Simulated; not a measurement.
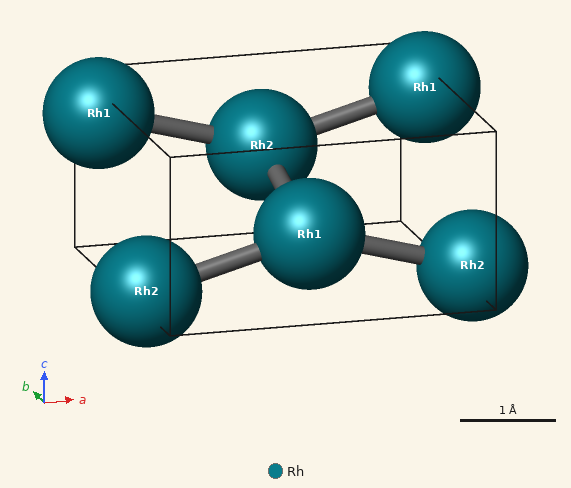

Figure 1. The structure as given in the input (ball-and-stick view of the cell 2 times as large as that of the calculation, set on its symmetry axes, seen slightly off an axis; atoms are numbered from 1 in the order of the input). An atom can appear more than once, as a periodic image.

**Two runs on Rh**

System: Rh (I4₁/amd, 2 atoms in the cell).
Method of run A: DFT, PBE, norm-conserving pseudopotentials, the program's default files, scalar-relativistic, no spin polarisation.

Text and figures count atoms from 1; the logs count them from 0 in places.

Input file, run A:
```yaml
crystal:
  lattice:
    - [-1.7880245185, 1.7880245185, 0.9770188383]
    - [1.7880245185, -1.7880245185, 0.9770188383]
    - [1.7880245185, 1.7880245185, -0.9770188383]
  atoms:
    - { symbol: Rh, position: [-0.375, -0.125, -0.25] }
    - { symbol: Rh, position: [0.375, 0.125, 0.25] }
kpoints:
  mp_grid: { grid: [18, 18, 18] }
scf:
  occupations: { method: fermi_dirac, width: 0.08 }
hamiltonian:
  xc: pbe
  pseudopotentials: { kind: nc }
output:
  forces: true
  stress: true
  eigenvalues: true
```

Launched with:
```bash
dft run input.yaml --threads 1 --pin off --max-ram 2048MiB --backend cpu --events-out ev --progress --plain --runs-dir out
```

Hardware: 1 thread of Arm Neoverse V1, 24 GiB of memory available, shared host.

Output, shortened to warnings, some set-up lines, iterations and results (run A):
```
Basis set: ecut = 1197.300995 eV, 1173 PW (Γ), exchange–correlation on 64×64×64 points (8 copies of the dense FFT grid, shifted against one another)
Symmetry: 16 space group operations
k-points: 480 of 5832
Initial density: superposition of atomic densities (chi_scale 0.1, normalization cell)
[...]
SCF iter   1: F=—  HF=-6339.420585 eV  |F-HF|=—  |Δ(HF+E_count)|=         —  Δρ=6.98e-2  dr2=1.52e-1  ethr=3.10e-3  ⟨swp⟩=10.8  Hψ=77381  notcnv=0
SCF iter   2: F=—  HF=-6339.375646 eV  |F-HF|=—  |Δ(HF+E_count)|=   4.49e-2  Δρ=3.31e-2  dr2=3.19e-2  ethr=4.48e-4  ⟨swp⟩=3.5  Hψ=20825  notcnv=0  defer=34
SCF iter   3: F=—  HF=-6339.363674 eV  |F-HF|=—  |Δ(HF+E_count)|=   1.20e-2  Δρ=2.50e-3  dr2=1.82e-4  ethr=9.37e-5  ⟨swp⟩=2.6  Hψ=21367  notcnv=0  defer=34
SCF iter   4: F=—  HF=-6339.363668 eV  |F-HF|=—  |Δ(HF+E_count)|=   5.62e-6  Δρ=4.30e-4  dr2=3.32e-6  ethr=5.36e-7  ⟨swp⟩=4.0  Hψ=24057  notcnv=0  defer=34
SCF iter   5: F=—  HF=-6339.363667 eV  |F-HF|=—  |Δ(HF+E_count)|=   9.03e-7  Δρ=5.46e-5  dr2=1.26e-7  ethr=2.94e-10  ⟨swp⟩=17.0  Hψ=78997  notcnv=0
SCF iter   6: F=-6339.363667 eV  HF=-6339.363667 eV  |F-HF|=5.61e-10  |Δ(HF+E_count)|=   5.23e-8  Δρ=6.56e-6  dr2=1.15e-9  ethr=2.94e-10  ⟨swp⟩=7.5  Hψ=49738  notcnv=0
SCF 1 converged in 6 iterations: F = -6339.363667 eV  dr2 = 1.15e-9
SCF converged after 6 iterations
Free energy (F): -6339.363667 eV
Harris-Foulkes:  -6339.363667 eV  (|F-HF|=5.61e-10)
Internal energy: -6339.344621 eV  (E = F + TS)
E sigma→0 (E₀):  -6339.354144 eV
Entropy (-TS):   -0.019046 eV (-9.523 meV/atom)
Fermi energy:    56.752325 eV
--- Per-component energies (eV) ---
  E_band       = 819.585445
  E_kinetic    = 2320.292923
  E_local      = -2314.479027  (includes V_loc(G=0)·N_el)
  E_nonlocal   = 651.216352
  E_hartree    = 541.394779
  E_xc         = -1079.392675
  E_vxc        = -920.235632  (∫ρ·V_xc dr)
  E_ewald      = -6458.376972
  E_smearing   = -0.019046  (= −TS)
  E_closure    = 0.000000  (closes the sum)
  Σ components = -6339.363667   (vs F -6339.363667, Δ=0.00e0)
--- Forces (eV/Å), atoms counted from 1 ---
  atom   1  Rh    -0.00000000     0.00000000     0.00000000
  atom   2  Rh     0.00000000     0.00000000     0.00000000
  max |Σ_I F_I| component: 4.34e-19 eV/Å
--- Stress (GPa, compression-positive) ---
     1625.582500      -0.000000      -0.000000
       -0.000000    1625.582500      -0.000000
        0.000000      -0.000000    1618.089365
  P = ⅓ Tr σ = 1623.0848 GPa (16230.848 kbar)
```

For run B the input was changed thus:
```diff
-  pseudopotentials: { kind: nc }
+  pseudopotentials: { kind: all_electron, datasets: crystal }
```

What does this change do to the results?

The total energies belong to different models, so their difference says nothing on which is more stable or more accurate. The pressure goes from 1623.08 to 1612.86 GPa. The SCF takes 7 iterations against 6. The plane waves at Γ go from 1173 to 485. On the same kind of shared host run B took about 2.8 times as long. The two runs start from different initial densities, which also moves the count.

Output, shortened to warnings, some set-up lines, iterations and results (run B):
```
Basis set: ecut = 660 eV, 485 PW (Γ), exchange–correlation on 48×48×48 points (8 copies of the dense FFT grid, shifted against one another)
Symmetry: 16 space group operations
k-points: 480 of 5832
Initial density: superposition of atomic densities (neutral atoms: chi_scale 0, normalization atom)
[...]
SCF iter   1: F=—  HF=-260332.729912 eV  |F-HF|=—  |Δ(HF+E_count)|=         —  Δρ=8.25e-2  dr2=2.47e-1  ethr=1.05e-3  ⟨swp⟩=5.1  Hψ=59247  notcnv=0
SCF iter   2: F=—  HF=-260332.880176 eV  |F-HF|=—  |Δ(HF+E_count)|=   1.50e-1  Δρ=4.97e-2  dr2=1.02e-1  ethr=7.27e-4  ⟨swp⟩=2.1  Hψ=20151  notcnv=0  defer=30
SCF iter   3: F=—  HF=-260332.884477 eV  |F-HF|=—  |Δ(HF+E_count)|=   4.30e-3  Δρ=1.02e-2  dr2=7.41e-3  ethr=2.15e-5  ⟨swp⟩=2.2  Hψ=49701  notcnv=0  defer=76
SCF iter   4: F=—  HF=-260332.881627 eV  |F-HF|=—  |Δ(HF+E_count)|=   2.85e-3  Δρ=1.09e-3  dr2=3.66e-5  ethr=2.15e-5  ⟨swp⟩=3.0  Hψ=23492  notcnv=0  defer=3
SCF iter   5: F=—  HF=-260332.882502 eV  |F-HF|=—  |Δ(HF+E_count)|=   8.75e-4  Δρ=3.88e-4  dr2=2.14e-6  ethr=1.08e-7  ⟨swp⟩=3.0  Hψ=29669  notcnv=0  defer=12
SCF iter   6: F=—  HF=-260332.882503 eV  |F-HF|=—  |Δ(HF+E_count)|=   1.25e-6  Δρ=1.09e-4  dr2=1.89e-7  ethr=6.31e-9  ⟨swp⟩=2.1  Hψ=18519  notcnv=0  defer=5
SCF iter   7: F=-260332.882504 eV  HF=-260332.882504 eV  |F-HF|=3.20e-9  |Δ(HF+E_count)|=   2.55e-7  Δρ=1.40e-5  dr2=8.21e-9  ethr=5.55e-10  ⟨swp⟩=3.0  Hψ=22752  notcnv=0  …
SCF 1 converged in 7 iterations: F = -260332.882503 eV  dr2 = 8.21e-9
  Residual-converged pass: ⟨swp⟩=3.0  Hψ=22920  notcnv=0  max |occ|·‖R‖ = 5.3e-6 eV (tolerance 5.3e-6 eV)  dr2=8.19e-9  dr2_onsite=1.22e-8  max |Δocc| = 3.6e-8
SCF converged after 7 iterations
Free energy (F): -260332.882503 eV
Harris-Foulkes:  -260332.882503 eV  (|F-HF|=3.20e-9)
Internal energy: -260332.863484 eV  (E = F + TS)
E sigma→0 (E₀):  -260332.872994 eV
Entropy (-TS):   -0.019020 eV (-9.510 meV/atom)
Past the cutoff: the bands carry plane waves up to 1.75 times it, of which those up to 1.5 times it add -0.000287 eV an atom, each by itself; the spheres take 0.000154 eV an atom off the energy for waves past 1.75 times it
By the cutoff:   a pressure is off by up to 0.009 GPa (1.2 times the spheres' own share and the shells' term, over an atom's volume, and 0.004 GPa: a bound that held against runs at twice the plane waves)
Past the cutoffs: a stress includes 0.0020 GPa for waves and charges beyond them, in addition to the slope of what the spheres take
In the spheres:  the bands' charges fall short by 2.3e-7 e at most (sound up to 1e-3)
Fermi energy:    60.954070 eV
--- Per-component energies (eV) ---
  E_band       = 961.680744
  E_kinetic    = 1865.104331
  E_local      = -992.243181  (includes V_loc(G=0)·N_el)
  E_nonlocal   = -69.345807
  E_hartree    = 643.060636
  E_xc         = -585.022531
  E_vxc        = -764.602501  (∫ρ·V_xc dr)
  E_paw        = -261624.064949  (= ΣΔE_a)
  E_vpaw       = -7251.380436  (= ΣTr[D̂ρ^β])
  E_ewald      = -6458.376972
  E_smearing   = -0.019020  (= −TS)
  E_closure    = 6888.024988  (closes the sum)
  Σ components = -260332.882503   (vs F -260332.882503, Δ=0.00e0)
  The terms above E_closure are by the made datasets' own strengths, without shells solved beside the bands.
--- Forces (eV/Å), atoms counted from 1 ---
  atom   1  Rh     0.00000000     0.00000000     0.00000000
  atom   2  Rh     0.00000000     0.00000000     0.00000000
  max |Σ_I F_I| component: 1.39e-17 eV/Å
--- Stress (GPa, compression-positive) ---
     1614.345326       0.000000       0.000000
        0.000000    1614.345326       0.000000
        0.000000      -0.000000    1609.886016
  P = ⅓ Tr σ = 1612.8589 GPa (16128.589 kbar)
```

The two runs side by side:

| quantity | run A | run B |
| --- | --- | --- |
| outcome | converged | converged |
| free energy per atom (eV) | −3169.6818 | −130166.4413 |
| energy per atom, smearing taken to zero (eV) | −3169.6771 | −130166.4365 |
| pressure (GPa) | 1623.08 | 1612.86 |
| largest force (eV/Å) | 0.000 | 0.000 |
| SCF iterations | 6 | 7 |
| irreducible k-points | 480 | 480 |
| plane waves at Γ | 1173 | 485 |
| wall time (shared host) | 35 s | 96 s |

For run A: The cell is under a pressure of 1623 GPa at this level, so it is not at its volume of zero pressure. For run B: The cell is under a pressure of 1613 GPa at this level, so it is not at its volume of zero pressure.
